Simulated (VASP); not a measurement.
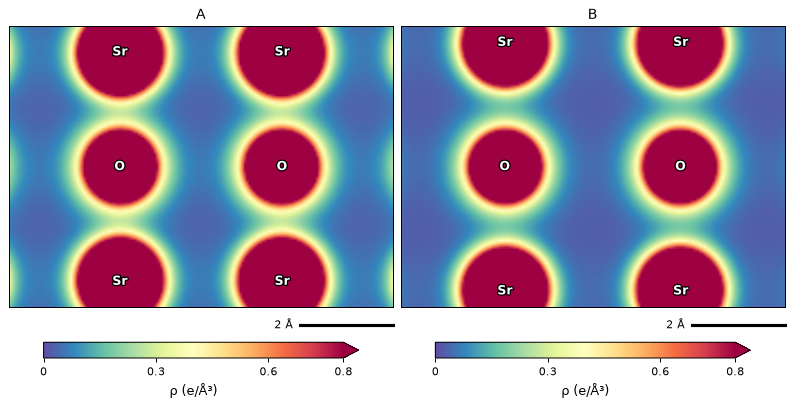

SrO. The valence pseudo-density of two cells that differ in size, on the (11̄0) plane of each (indices in the axes of the calculation cell), at one length scale and on one colour scale; one has 15.2 and the other 19.3 Å³ an atom.

Space group Fm-3m; started from the rocksalt prototype, which need not be the ambient phase.

Computed with DFT, PBE, plane waves, PAW (VASP 6.6.1).

The larger cell:

```
Sr O
1.0
     0.00000    2.68309    2.68309
     2.68309    0.00000    2.68309
     2.68309    2.68309    0.00000
Sr O
1 1
Cartesian
  0.0000 0.0000 0.0000
  2.6831 2.6831 2.6831
```

The smaller cell: a = 3.503 Å, b = 3.503 Å, c = 3.503 Å, α = 60.00°, β = 60.00°, γ = 60.00°.

**Which is the denser cell? Describe the effect of the change.**

Panel A is the smaller cell, by 21 % in volume. From the larger cell to the smaller, Sr–O goes from 2.68 to 2.48 Å, and the density at its midpoint from 0.18 to 0.29 e/Å³; the pressure goes from −6 to 18 GPa.

Run times: of two timed runs behind this (PBE single point; inputs of 2 atoms), the shorter took 12 s of wall time and the longer 15 s, on one MPI rank of Intel Xeon Platinum 8488C. Launch command: `mpirun -np 1 vasp_std`. The hosts were shared with other jobs.
